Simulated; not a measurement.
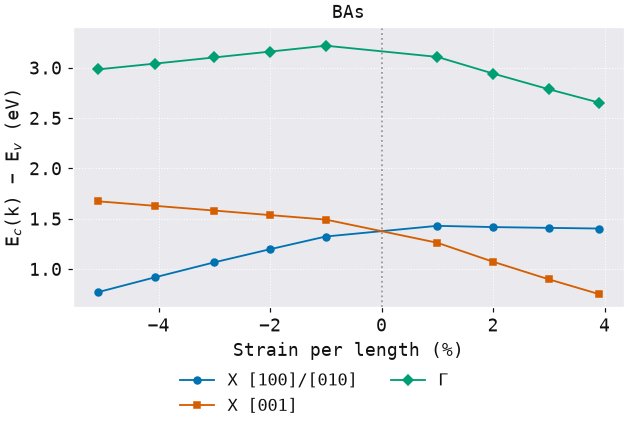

Lowest conduction level at each named k point, counted from the valence-band top at Γ. One run is left out (dotted line).

System: zincblende BAs, space group F-43m, 2 atoms in the primitive cell, relaxed with r2SCAN; unstrained, cubic a = 4.784 Å. The cell is strained biaxially in the xy plane; the length along z is relaxed again with r2SCAN. Points keep the names of the unstrained cell; those that the strain makes unlike carry their directions on the cubic axes x, y, z. Computed with an electronic-structure code: PBE, built-in PAW set, no spin polarisation, no spin-orbit coupling, 10×10×10 k mesh, 420 eV cutoff.

| strain | X [100]/[010] (eV) | X [001] (eV) | Γ (eV) |
| --- | --- | --- | --- |
| −5.09 % | 0.77 | 1.67 | 2.98 |
| −4.07 % | 0.92 | 1.63 | 3.04 |
| −3 % | 1.07 | 1.58 | 3.10 |
| −2 % | 1.20 | 1.53 | 3.16 |
| −1 % | 1.32 | 1.49 | 3.22 |
| +1 % | 1.43 | 1.26 | 3.11 |
| +2 % | 1.42 | 1.07 | 2.94 |
| +3 % | 1.41 | 0.90 | 2.78 |
| +3.9 % | 1.40 | 0.75 | 2.65 |

Q: What does the missing run, at 0 %, give?

A: Fits through the other points give 1.37 eV at X [100]/[010], 1.36 eV at X [001] and 3.14 eV at Γ (parabolas). The run itself gives 1.44, 1.44 and 3.28 eV; the largest miss is 0.14 eV, at Γ.

Q: How does the strain split the X points of the conduction band?

A: Unstrained, the X points are equivalent. At −5.09 % the lowest conduction level is 0.77 eV at X [100]/[010] and 1.67 eV at X [001] above the valence top, a splitting of 0.90 eV, or 177 meV for each 1 % of strain on average.

The smallest gap over all k points computed is 0.50, 0.65, 0.80, 0.93, 1.06, 1.19, 0.99, 0.80, 0.61 and 0.46 eV in turn; it lies up to 0.29 eV under the lowest value plotted. The strain splits the threefold valence top at Γ, and levels count from its highest part. Spin-orbit coupling is left out, which matters for As. LDA, GGA and most meta-GGA functionals understate gaps.

Cost: 10 timed runs behind this (PBE single point; inputs of 2 atoms) needed 0.72 to 2.3 s of wall time each (median 1.6 s), on 2 to 4 threads of AMD EPYC 7R13 (Zen 3), where recorded. Launch command of the longest: `dft run input.yaml --threads 4 --pin off --max-ram 3686MiB --backend cpu --events-out ev --progress --plain --runs-dir out`. Some hosts were shared with other jobs. The program was a development build.
